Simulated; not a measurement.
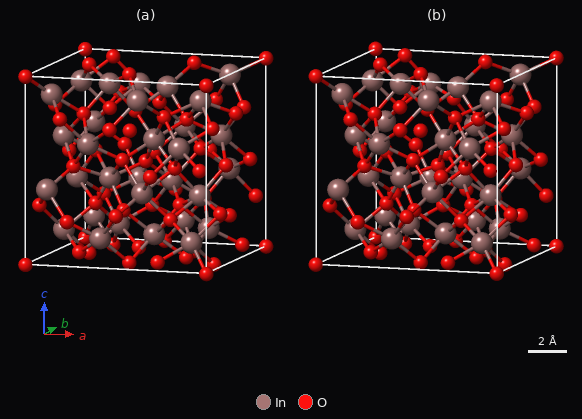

The structure of a defect cell of composition In$_{31}$O$_{49}$ (cell charge −2) before (left) and after (right) a relaxation, at one scale.

A ball-and-stick model of the cell of the calculation (origin shifted), seen slightly off an axis.

Theory: DFT, PBEsol, PAW, plane waves. (plane-wave cutoff 420 eV; k-point mesh 1 × 1 × 1; mesh shifted by (0.25, 0.25, 0.25); collinear spin; atoms relaxed in a fixed cell; force threshold 0.03 eV/Å; at most 80 steps)

**What changed between the two?**

An O atom moves most: 0.29 Å along [2 −3 −3]. Largest moves by element: O 0.29 Å, In 0.10 Å. The cell stays as it was. Among the contacts that change: In–O 2.192 → 2.071 Å, In–O 2.260 → 2.144 Å, In–O 2.212 → 2.114 Å, In–O 2.281 → 2.192 Å. Among the angles between lasting bonds that change: O–In–O 78.5° → 94.1°, O–In–O 80.8° → 94.6°, O–In–O 81.7° → 94.2°. Over 4 geometry steps the energy falls by 1.801 eV per cell of the calculation. The largest force component goes from 2.4 to 0.02 eV/Å.

Limits of the set-up: the cell is charged, on a uniform background, and energies carry no finite-size correction.

The PBEsol relaxation behind this (80 atoms in its input) took 10 s on one NVIDIA GB300 GPU, with 8 threads of Arm Neoverse V2. Command: `dft run in.yaml --threads 8 --pin off --max-ram 118750MiB --runs-dir r --events-out ev --progress --plain --backend cuda --devices 0,`. The host was shared, so the time is rough. The program was a development build.
